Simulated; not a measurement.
# Run report: BaIr2P2, geometry relaxation (part 1 of 2)

- system: BaIr2P2 (5 atoms in the cell)
- method: DFT PBEsol, scalar-relativistic, plane waves, PAW, no spin polarisation

The structure was built on a prototype by a generator; it need not be a known phase. Figures and captions count atoms from 1; the log counts them from 0 in places.

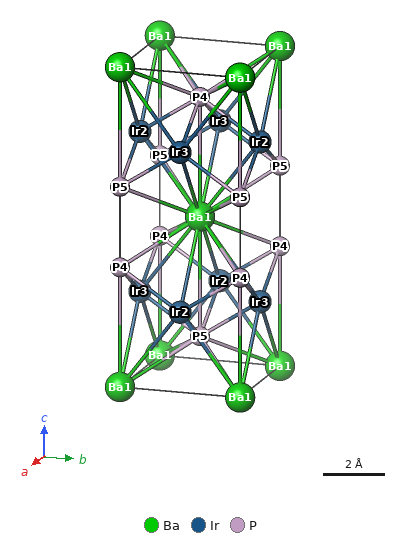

Figure 1. The input geometry (ball-and-stick view of the cell 2 times as large as that of the calculation, set on its symmetry axes, seen slightly off an axis; atoms are numbered from 1 in the order of the input).

Input file:
```yaml
crystal:
  lattice:
    - [-2.106242685, 2.106242685, 5.5158533682]
    - [2.106242685, -2.106242685, 5.5158533682]
    - [2.106242685, 2.106242685, -5.5158533682]
  atoms:
    - { symbol: Ba, position: [0.0, 0.0, 0.0] }
    - { symbol: Ir, position: [0.75, 0.25, 0.5] }
    - { symbol: Ir, position: [0.25, 0.75, 0.5] }
    - { symbol: P, position: [0.374, 0.374, 0.0] }
    - { symbol: P, position: [0.626, 0.626, 0.0] }
basis:
  ecutwfc: 420
kpoints:
  mp_grid: { grid: [6, 6, 6] }
hamiltonian:
  xc: pbesol
scf:
  occupations: { method: gaussian, width: 0.1 }
output:
  forces: true
  stress: true
  eigenvalues: true
relax:
  adjacent_minimum: "off"
  f_tol: 0.05
  max_steps: 80
  cell: { stress_tol: 0.5 }
```

Hardware: 2 threads of Arm Neoverse V2, 24 GiB of memory available, shared host.

Command:
```bash
dft run input.yaml --threads 2 --pin off --max-ram 5632MiB --backend cpu --events-out ev --progress --plain --runs-dir out
```

What the program printed:
```
basis.fft_grid_basis auto: the FFT boxes are laid along the combinations [[1, 0, 1], [0, 1, 1], [0, 0, 1]] of the cell's own vectors, 4.212, 4.212 and 6.269 Å long. The dense box has 30×30×45 points. Along the cell's own vectors, as sized, it would have 45×45×45, 2.25 times as many. Of the 16 symmetry operations that the crystal satisfies within crystal.symmetry.tolerance (time reversal apart; of a slab, those that keep its plane) the dense box along the cell's own vectors carries 16, and the one as laid loses 12 of those. basis.fft_grid_basis: typed keeps the cell's own vectors: state it where this run's energies or levels are differenced outside the engine with another run's, or held beside a run that keeps those vectors.
Engine: dft, aarch64-unknown-linux-gnu
Pseudopotentials: kind: paw
Pseudopotential: Ba, paw, valence charge 10, recommended cutoff 420 eV (normal), Ba.paw
Pseudopotential: Ir, paw, valence charge 17, recommended cutoff 420 eV (normal), Ir.paw
Pseudopotential: P, paw, valence charge 5, recommended cutoff 420 eV (normal), P.paw
Functional definition: PBEsol
  exchange = pbesol_x
  correlation = pbesol_c
Crystal: 5 atoms, lattice volume = 97.879 Å³
Basis set: ecut = 420 eV, 1911 PW (Γ), FFT grids on a1+a3, a2+a3, a3, exchange–correlation on 60×60×90 points (8 copies of the dense FFT grid, shifted against one another)
Bands: 33, of which v1, the nominal top of the filled ones, is band 27 counted from 1 (26 counted from 0)
Symmetry: 16 space group operations
Space group: I4/mmm (ITA 139), of the structure as read, at distance tolerance 4.6e-5 Å
k-points: 30 of 216
Non-local potential: Ba, projectors of the file, l = 0: 3, l = 1: 2, l = 2: 2, l = 3: 2
Non-local potential: Ir, projectors of the file, l = 0: 3, l = 1: 2, l = 2: 2, l = 3: 1
Non-local potential: P, projectors of the file, l = 0: 2, l = 1: 2, l = 2: 2
PAW form: soft (Blöchl's): semilocal exchange-correlation on the pseudo side does not see the compensation charge
PAW frozen core: Ba, regenerated for the run's functional, and the local potential with it (the file was generated under x = pbe(κ = 0.804, μ = 0.2195149727645171), c = pbe(β = 0.06672455060314922))
PAW frozen core: Ir, regenerated for the run's functional, and the local potential with it (the file was generated under x = pbe(κ = 0.804, μ = 0.2195149727645171), c = pbe(β = 0.06672455060314922))
PAW frozen core: P, regenerated for the run's functional, and the local potential with it (the file was generated under x = pbe(κ = 0.804, μ = 0.2195149727645171), c = pbe(β = 0.06672455060314922))
PAW one-centre angular grid: Ba, 194 points (default); XC on 64 Gauss nodes
PAW one-centre angular grid: Ir, 590 points (default); XC on 64 Gauss nodes
PAW one-centre angular grid: P, 110 points (default); XC on 64 Gauss nodes
Initial density: superposition of atomic densities (neutral atoms: chi_scale 0, normalization atom), corrected by the library's trained network
Initial wavefunctions: pseudopotential atomic-orbital guess
Functional: x = pbesol(κ = 0.804, μ = 0.12345679012345678), c = pbesol(β = 0.046)
SCF iter   1: F=—  HF=-30943.847348 eV  |F-HF|=—  |Δ(HF+E_count)|=         —  Δρ=3.49e-3  dr2=1.27e-2  ethr=1.77e-3  ⟨swp⟩=7.5  Hψ=4587  notcnv=0
preconditioner: auto → Kerker (q_TF=auto, 2.471 Å⁻¹)  [metal: Δε(μ)=0.036 eV  Ē_g=8.032 eV  σ=0.100 eV  W_gap=0.20  n_scr=32 (ndim 8)  ℏωp=22.5 eV  f_vac=0.000  D(μ)=2.79/eV (n_scr^D=22)]
SCF iter   2: F=—  HF=-30943.845021 eV  |F-HF|=—  |Δ(HF+E_count)|=   2.33e-3  Δρ=2.02e-3  dr2=5.48e-3  ethr=2.35e-5  ⟨swp⟩=2.0  Hψ=1940  notcnv=0
SCF iter   3: F=—  HF=-30943.843899 eV  |F-HF|=—  |Δ(HF+E_count)|=   1.12e-3  Δρ=4.75e-4  dr2=2.54e-4  ethr=1.02e-5  ⟨swp⟩=2.0  Hψ=1409  notcnv=0
SCF iter   4: F=—  HF=-30943.843843 eV  |F-HF|=—  |Δ(HF+E_count)|=   5.62e-5  Δρ=1.38e-4  dr2=4.96e-5  ethr=4.71e-7  ⟨swp⟩=2.0  Hψ=1774  notcnv=0
SCF iter   5: F=—  HF=-30943.843843 eV  |F-HF|=—  |Δ(HF+E_count)|=   3.07e-8  Δρ=5.83e-5  dr2=1.04e-5  ethr=9.19e-8  ⟨swp⟩=2.4  Hψ=1582  notcnv=0
SCF iter   6: F=—  HF=-30943.843841 eV  |F-HF|=—  |Δ(HF+E_count)|=   1.54e-6  Δρ=2.41e-5  dr2=1.53e-6  ethr=1.92e-8  ⟨swp⟩=2.1  Hψ=1406  notcnv=0
SCF iter   7: F=-30943.843841 eV  HF=-30943.843841 eV  |F-HF|=6.30e-8  |Δ(HF+E_count)|=   2.88e-7  Δρ=5.53e-6  dr2=7.72e-8  ethr=1.85e-10  ⟨swp⟩=9.3  Hψ=5537  notcnv=0
SCF 1 converged in 7 iterations: F = -30943.843841 eV  dr2 = 7.72e-8
  greatest PAW one-centre occupation: 1.000 electrons in one spin orbital (limit 2), on the Ir atom at site 2 (counted from 0), in its partial waves of l = 0
relax step   1: F+E_penalty+E_count = -30943.84384107 eV  Δ(F+E_penalty+E_count) = +0.000e0 eV  max|allowed force component| = 2.594e0 eV/Å  Δτ_max = 0.0000 Å  P = -12.047 GPa  Ω = 97.879 Å³  (7 SCF iters, dr2 threshold 1.00e-7 eV, accepted)
Crystal: 5 atoms, lattice volume = 90.319 Å³
Basis set: ecut = 420 eV, 1775 PW (Γ), FFT grids on a1+a3, a2+a3, a3, exchange–correlation on 60×60×90 points (8 copies of the dense FFT grid, shifted against one another)
Initial density: handed on by an earlier stage of this run
Initial wavefunctions: those handed on with the density
iter 1 solved again at ethr=1.22e-3 eV; its pass at ethr=3.10e-3 eV (dr2=6.61e-1 eV) is discarded
SCF iter   1: F=—  HF=-30944.977968 eV  |F-HF|=—  |Δ(HF+E_count)|=         —  Δρ=1.68e-2  dr2=6.63e-1  ethr=1.22e-3  ⟨swp⟩=1.3  Hψ=6155  notcnv=0
preconditioner: auto → Kerker (q_TF=auto, 2.504 Å⁻¹)  [metal: Δε(μ)=0.058 eV  Ē_g=8.783 eV  σ=0.100 eV  W_gap=0.31  n_scr=32 (ndim 8)  ℏωp=23.4 eV  f_vac=0.000  D(μ)=2.80/eV (n_scr^D=24)]
SCF iter   2: F=—  HF=-30944.895060 eV  |F-HF|=—  |Δ(HF+E_count)|=   8.29e-2  Δρ=8.72e-3  dr2=2.21e-1  ethr=1.22e-3  ⟨swp⟩=2.0  Hψ=1574  notcnv=0
SCF iter   3: F=—  HF=-30944.852711 eV  |F-HF|=—  |Δ(HF+E_count)|=   4.23e-2  Δρ=1.69e-3  dr2=1.31e-2  ethr=4.09e-4  ⟨swp⟩=2.0  Hψ=1805  notcnv=0
SCF iter   4: F=—  HF=-30944.849260 eV  |F-HF|=—  |Δ(HF+E_count)|=   3.45e-3  Δρ=5.44e-4  dr2=5.35e-4  ethr=2.43e-5  ⟨swp⟩=2.0  Hψ=1873  notcnv=0  defer=1
SCF iter   5: F=—  HF=-30944.849149 eV  |F-HF|=—  |Δ(HF+E_count)|=   1.12e-4  Δρ=1.06e-4  dr2=1.15e-5  ethr=9.91e-7  ⟨swp⟩=2.0  Hψ=1735  notcnv=0  defer=1
SCF iter   6: F=—  HF=-30944.849150 eV  |F-HF|=—  |Δ(HF+E_count)|=   1.84e-6  Δρ=2.18e-5  dr2=4.26e-7  ethr=9.26e-10  ⟨swp⟩=10.6  Hψ=6540  notcnv=0
SCF iter   7: F=-30944.849150 eV  HF=-30944.849150 eV  |F-HF|=1.50e-9  |Δ(HF+E_count)|=   1.46e-8  Δρ=4.46e-6  dr2=1.92e-8  ethr=7.88e-10  ⟨swp⟩=3.6  Hψ=3740  notcnv=0
SCF 2 converged in 7 iterations: F = -30944.849150 eV  dr2 = 1.92e-8
relax step   2: F+E_penalty+E_count = -30944.84915034 eV  Δ(F+E_penalty+E_count) = -1.005e0 eV  max|allowed force component| = 2.598e-1 eV/Å  Δτ_max = 0.1365 Å  P = +3.913 GPa  Ω = 90.319 Å³  energy of the carried Pulay correction = +1.447e-3 eV  (7 SCF iters, dr2 threshold 5.00e-7 eV, accepted)
Crystal: 5 atoms, lattice volume = 93.213 Å³
Basis set: ecut = 420 eV, 1831 PW (Γ), FFT grids on a1+a3, a2+a3, a3, exchange–correlation on 60×60×90 points (8 copies of the dense FFT grid, shifted against one another)
iter 1 solved again at ethr=1.25e-4 eV; its pass at ethr=3.10e-3 eV (dr2=6.75e-2 eV) is discarded
SCF iter   1: F=—  HF=-30945.130002 eV  |F-HF|=—  |Δ(HF+E_count)|=         —  Δρ=6.21e-3  dr2=6.78e-2  ethr=1.25e-4  ⟨swp⟩=2.3  Hψ=6521  notcnv=0
preconditioner: auto → Kerker (q_TF=auto, 2.491 Å⁻¹)  [metal: Δε(μ)=0.035 eV  Ē_g=8.872 eV  σ=0.100 eV  W_gap=0.19  n_scr=32 (ndim 8)  ℏωp=23.1 eV  f_vac=0.000  D(μ)=2.91/eV (n_scr^D=24)]
SCF iter   2: F=—  HF=-30945.117948 eV  |F-HF|=—  |Δ(HF+E_count)|=   1.21e-2  Δρ=3.57e-3  dr2=2.60e-2  ethr=1.25e-4  ⟨swp⟩=1.7  Hψ=1148  notcnv=0
SCF iter   3: F=—  HF=-30945.111213 eV  |F-HF|=—  |Δ(HF+E_count)|=   6.73e-3  Δρ=8.07e-4  dr2=7.03e-4  ethr=4.81e-5  ⟨swp⟩=2.1  Hψ=1730  notcnv=0
SCF iter   4: F=—  HF=-30945.111028 eV  |F-HF|=—  |Δ(HF+E_count)|=   1.85e-4  Δρ=3.39e-4  dr2=2.14e-4  ethr=1.30e-6  ⟨swp⟩=2.2  Hψ=1790  notcnv=0
SCF iter   5: F=—  HF=-30945.110986 eV  |F-HF|=—  |Δ(HF+E_count)|=   4.23e-5  Δρ=1.09e-4  dr2=1.19e-5  ethr=3.96e-7  ⟨swp⟩=2.0  Hψ=1774  notcnv=0
SCF iter   6: F=—  HF=-30945.110983 eV  |F-HF|=—  |Δ(HF+E_count)|=   2.52e-6  Δρ=2.03e-5  dr2=7.06e-7  ethr=2.20e-8  ⟨swp⟩=2.9  Hψ=1879  notcnv=0
SCF iter   7: F=-30945.110983 eV  HF=-30945.110983 eV  |F-HF|=1.67e-7  |Δ(HF+E_count)|=   8.04e-8  Δρ=8.98e-6  dr2=2.08e-7  ethr=9.26e-10  ⟨swp⟩=9.4  Hψ=5306  notcnv=0
SCF 3 converged in 7 iterations: F = -30945.110983 eV  dr2 = 2.08e-7
relax step   3: F+E_penalty+E_count = -30945.11098311 eV  Δ(F+E_penalty+E_count) = -2.618e-1 eV  max|allowed force component| = 2.327e-1 eV/Å  Δτ_max = 0.0598 Å  P = +2.719 GPa  Ω = 93.213 Å³  energy of the carried Pulay correction = +8.796e-4 eV  (7 SCF iters, dr2 threshold 5.00e-7 eV, accepted)
Crystal: 5 atoms, lattice volume = 95.362 Å³
Basis set: ecut = 420 eV, 1897 PW (Γ), FFT grids on a1+a3, a2+a3, a3, exchange–correlation on 60×60×90 points (8 copies of the dense FFT grid, shifted against one another)
iter 1 solved again at ethr=1.20e-4 eV; its pass at ethr=3.10e-3 eV (dr2=6.48e-2 eV) is discarded
SCF iter   1: F=—  HF=-30945.234981 eV  |F-HF|=—  |Δ(HF+E_count)|=         —  Δρ=5.29e-3  dr2=6.51e-2  ethr=1.20e-4  ⟨swp⟩=2.9  Hψ=6923  notcnv=0
preconditioner: auto → Kerker (q_TF=auto, 2.482 Å⁻¹)  [metal: Δε(μ)=0.020 eV  Ē_g=8.805 eV  σ=0.100 eV  W_gap=0.11  n_scr=32 (ndim 8)  ℏωp=22.8 eV  f_vac=0.000  D(μ)=2.51/eV (n_scr^D=12)]
SCF iter   2: F=—  HF=-30945.225070 eV  |F-HF|=—  |Δ(HF+E_count)|=   9.91e-3  Δρ=3.15e-3  dr2=2.82e-2  ethr=1.20e-4  ⟨swp⟩=1.2  Hψ=1032  notcnv=0
SCF iter   3: F=—  HF=-30945.220137 eV  |F-HF|=—  |Δ(HF+E_count)|=   4.93e-3  Δρ=1.34e-3  dr2=1.79e-3  ethr=5.22e-5  ⟨swp⟩=2.2  Hψ=1616  notcnv=0  defer=1
SCF iter   4: F=—  HF=-30945.220137 eV  |F-HF|=—  |Δ(HF+E_count)|=   2.14e-7  Δρ=9.60e-4  dr2=1.92e-3  ethr=3.31e-6  ⟨swp⟩=2.5  Hψ=1886  notcnv=0
SCF iter   5: F=—  HF=-30945.219802 eV  |F-HF|=—  |Δ(HF+E_count)|=   3.36e-4  Δρ=3.39e-4  dr2=2.51e-4  ethr=3.31e-6  ⟨swp⟩=2.3  Hψ=1686  notcnv=0
SCF iter   6: F=—  HF=-30945.219746 eV  |F-HF|=—  |Δ(HF+E_count)|=   5.56e-5  Δρ=4.85e-5  dr2=3.09e-6  ethr=4.65e-7  ⟨swp⟩=2.1  Hψ=1685  notcnv=0
SCF iter   7: F=-30945.219745 eV  HF=-30945.219745 eV  |F-HF|=1.60e-7  |Δ(HF+E_count)|=   9.49e-7  Δρ=1.05e-5  dr2=2.09e-7  ethr=9.26e-10  ⟨swp⟩=11.2  Hψ=6424  notcnv=0
SCF 4 converged in 7 iterations: F = -30945.219745 eV  dr2 = 2.09e-7
relax step   4: F+E_penalty+E_count = -30945.21974488 eV  Δ(F+E_penalty+E_count) = -1.088e-1 eV  max|allowed force component| = 2.614e-1 eV/Å  Δτ_max = 0.0087 Å  P = +0.689 GPa  Ω = 95.362 Å³  energy of the carried Pulay correction = +4.691e-4 eV  (7 SCF iters, dr2 threshold 5.00e-7 eV, accepted)
Crystal: 5 atoms, lattice volume = 96.726 Å³
iter 1 solved again at ethr=1.29e-5 eV; its pass at ethr=3.10e-3 eV (dr2=6.98e-3 eV) is discarded
SCF iter   1: F=—  HF=-30945.230622 eV  |F-HF|=—  |Δ(HF+E_count)|=         —  Δρ=2.00e-3  dr2=7.33e-3  ethr=1.29e-5  ⟨swp⟩=3.5  Hψ=6448  notcnv=0
preconditioner: auto → Kerker (q_TF=auto, 2.476 Å⁻¹)  [metal: Δε(μ)=0.008 eV  Ē_g=8.793 eV  σ=0.100 eV  W_gap=0.05  n_scr=32 (ndim 8)  ℏωp=22.7 eV  f_vac=0.000  D(μ)=2.64/eV (n_scr^D=20)]
SCF iter   2: F=—  HF=-30945.229470 eV  |F-HF|=—  |Δ(HF+E_count)|=   1.15e-3  Δρ=1.15e-3  dr2=2.90e-3  ethr=1.29e-5  ⟨swp⟩=1.3  Hψ=1000  notcnv=0
SCF iter   3: F=—  HF=-30945.228936 eV  |F-HF|=—  |Δ(HF+E_count)|=   5.34e-4  Δρ=3.60e-4  dr2=1.23e-4  ethr=5.38e-6  ⟨swp⟩=2.0  Hψ=1611  notcnv=0
SCF iter   4: F=—  HF=-30945.228937 eV  |F-HF|=—  |Δ(HF+E_count)|=   7.08e-7  Δρ=2.75e-4  dr2=1.41e-4  ethr=2.27e-7  ⟨swp⟩=2.9  Hψ=1924  notcnv=0
SCF iter   5: F=—  HF=-30945.228910 eV  |F-HF|=—  |Δ(HF+E_count)|=   2.72e-5  Δρ=7.13e-5  dr2=1.14e-5  ethr=2.27e-7  ⟨swp⟩=2.0  Hψ=1694  notcnv=0
SCF iter   6: F=-30945.228907 eV  HF=-30945.228907 eV  |F-HF|=8.09e-8  |Δ(HF+E_count)|=   2.53e-6  Δρ=1.08e-5  dr2=1.12e-7  ethr=9.26e-10  ⟨swp⟩=9.3  Hψ=7009  notcnv=0
SCF 5 converged in 6 iterations: F = -30945.228907 eV  dr2 = 1.12e-7
relax step   5: F+E_penalty+E_count = -30945.22890717 eV  Δ(F+E_penalty+E_count) = -9.162e-3 eV  max|allowed force component| = 8.700e-2 eV/Å  Δτ_max = 0.0265 Å  P = +0.125 GPa  Ω = 96.726 Å³  energy of the carried Pulay correction = +2.134e-4 eV  (6 SCF iters, dr2 threshold 5.00e-7 eV, accepted)
Crystal: 5 atoms, lattice volume = 96.643 Å³
iter 1 solved again at ethr=1.28e-7 eV; its pass at ethr=3.10e-3 eV (dr2=6.89e-5 eV) is discarded
SCF iter   1: F=—  HF=-30945.229341 eV  |F-HF|=—  |Δ(HF+E_count)|=         —  Δρ=2.57e-4  dr2=6.10e-5  ethr=1.28e-7  ⟨swp⟩=3.0  Hψ=5656  notcnv=0
preconditioner: auto → Kerker (q_TF=auto, 2.476 Å⁻¹)  [metal: Δε(μ)=0.023 eV  Ē_g=8.777 eV  σ=0.100 eV  W_gap=0.13  n_scr=32 (ndim 8)  ℏωp=22.7 eV  f_vac=0.000  D(μ)=2.64/eV (n_scr^D=20)]
SCF iter   2: F=—  HF=-30945.229331 eV  |F-HF|=—  |Δ(HF+E_count)|=   9.53e-6  Δρ=1.50e-4  dr2=2.41e-5  ethr=1.13e-7  ⟨swp⟩=1.4  Hψ=1064  notcnv=0
SCF iter   3: F=—  HF=-30945.229325 eV  |F-HF|=—  |Δ(HF+E_count)|=   6.71e-6  Δρ=2.64e-5  dr2=6.15e-7  ethr=4.47e-8  ⟨swp⟩=2.0  Hψ=1742  notcnv=0
iter 4 did not close the SCF: its close was put off for the readings that it lacked (scf_convergence_deferred on its scf_iter line)
SCF iter   4: F=-30945.229324 eV  HF=-30945.229325 eV  |F-HF|=1.38e-7  |Δ(HF+E_count)|=   1.31e-7  Δρ=1.03e-5  dr2=1.94e-7  ethr=1.14e-9  ⟨swp⟩=2.8  Hψ=1891  notcnv=0
iter 5 did not close the SCF: its close was put off for the readings that it lacked (scf_convergence_deferred on its scf_iter line)
SCF iter   5: F=-30945.229324 eV  HF=-30945.229325 eV  |F-HF|=1.09e-8  |Δ(HF+E_count)|=   6.58e-8  Δρ=2.40e-6  dr2=1.71e-8  ethr=3.60e-10  ⟨swp⟩=2.0  Hψ=1768  notcnv=0
SCF iter   6: F=-30945.229325 eV  HF=-30945.229325 eV  |F-HF|=6.91e-10  |Δ(HF+E_count)|=   3.92e-9  Δρ=7.82e-7  dr2=1.13e-9  ethr=3.17e-11  ⟨swp⟩=4.5  Hψ=4758  notcnv=0
SCF 6 converged in 6 iterations: F = -30945.229325 eV  dr2 = 1.13e-9
relax step   6: F+E_penalty+E_count = -30945.22932450 eV  Δ(F+E_penalty+E_count) = -4.173e-4 eV  max|allowed force component| = 9.452e-4 eV/Å  Δτ_max = 0.0045 Å  P = -0.009 GPa  Ω = 96.643 Å³  energy of the carried Pulay correction = +2.288e-4 eV  (6 SCF iters, dr2 threshold 4.73e-7 eV, accepted)
Basis set: ecut = 420 eV, 1897 PW (Γ), FFT grids on a1+a3, a2+a3, a3, exchange–correlation on 54×54×96 points (8 copies of the dense FFT grid, shifted against one another)
Initial wavefunctions: pseudopotential atomic-orbital guess (no wavefunctions were taken with the density)
iter 1 solved again at ethr=6.16e-7 eV; its pass at ethr=3.10e-3 eV (dr2=3.33e-4 eV) is discarded
SCF iter   1: F=—  HF=-30945.237340 eV  |F-HF|=—  |Δ(HF+E_count)|=         —  Δρ=5.91e-4  dr2=3.23e-5  ethr=6.16e-7  ⟨swp⟩=3.7  Hψ=7511  notcnv=0
preconditioner: auto → Kerker (q_TF=auto, 2.476 Å⁻¹)  [metal: Δε(μ)=0.022 eV  Ē_g=8.777 eV  σ=0.100 eV  W_gap=0.12  n_scr=32 (ndim 8)  ℏωp=22.7 eV  f_vac=0.000  D(μ)=2.64/eV (n_scr^D=20)]
SCF iter   2: F=—  HF=-30945.237548 eV  |F-HF|=—  |Δ(HF+E_count)|=   2.08e-4  Δρ=3.04e-4  dr2=7.72e-6  ethr=5.99e-8  ⟨swp⟩=2.5  Hψ=1646  notcnv=0
SCF iter   3: F=—  HF=-30945.237612 eV  |F-HF|=—  |Δ(HF+E_count)|=   6.36e-5  Δρ=1.88e-5  dr2=5.20e-8  ethr=1.43e-8  ⟨swp⟩=2.1  Hψ=1765  notcnv=0
SCF iter   4: F=—  HF=-30945.237611 eV  |F-HF|=—  |Δ(HF+E_count)|=   3.51e-7  Δρ=1.99e-6  dr2=3.44e-9  ethr=9.64e-11  ⟨swp⟩=2.8  Hψ=1859  notcnv=0
iter 5 did not close the SCF: its close was put off for the readings that it lacked (scf_convergence_deferred on its scf_iter line)
SCF iter   5: F=-30945.237611 eV  HF=-30945.237611 eV  |F-HF|=2.98e-10  |Δ(HF+E_count)|=  6.18e-10  Δρ=3.54e-7  dr2=3.76e-10  ethr=6.37e-12  ⟨swp⟩=2.0  Hψ=1687  notcnv=0
SCF iter   6: F=-30945.237611 eV  HF=-30945.237611 eV  |F-HF|=3.27e-11  |Δ(HF+E_count)|=  4.37e-11  Δρ=1.38e-7  dr2=4.79e-11  ethr=1.00e-12  ⟨swp⟩=5.7  Hψ=4145  notcnv=0
SCF 7 converged in 6 iterations: F = -30945.237611 eV  dr2 = 4.79e-11
relax step   7: F+E_penalty+E_count = -30945.23761133 eV  Δ(F+E_penalty+E_count) = -8.287e-3 eV  max|allowed force component| = 1.986e-3 eV/Å  Δτ_max = 0.0000 Å  P = +0.198 GPa  Ω = 96.643 Å³  stress off target by 5.24e-1 GPa  SCF on the basis re-selected at this cell (its energy is not comparable with the rows above)  (6 SCF iters)
basis re-selected at this cell: Δ(F+E_penalty+E_count) = -8.287e-3 eV, ΔP = +0.207 GPa vs the last step (what re-selecting the basis moved, of the pressure what is left beyond the Pulay correction that the steps carried, after the strain that the cell walked since its last selection, with what the two solves' SCF thresholds leave and, on support functions, any second-order correction that the steps lacked; it is no measure of the basis error at this ecutwfc). The dense FFT grid was sized anew with the basis: this SCF ran on 27×27×48 points, the steps before it on 30×30×45, so part of this shift can come from that change (see relax.cell in the input reference). This SCF's stress stands 5.24e-1 GPa from its target on what of the cell is left free (relax.cell.stress_tol is 5.00e-1 GPa) and its largest allowed force component is 1.99e-3 eV/Å (relax.f_tol is 5.00e-2 eV/Å): not within both, so this SCF does not close the relaxation
Crystal: 5 atoms, lattice volume = 96.962 Å³
iter 1 solved again at ethr=1.12e-6 eV; its pass at ethr=3.10e-3 eV (dr2=6.06e-4 eV) is discarded
```
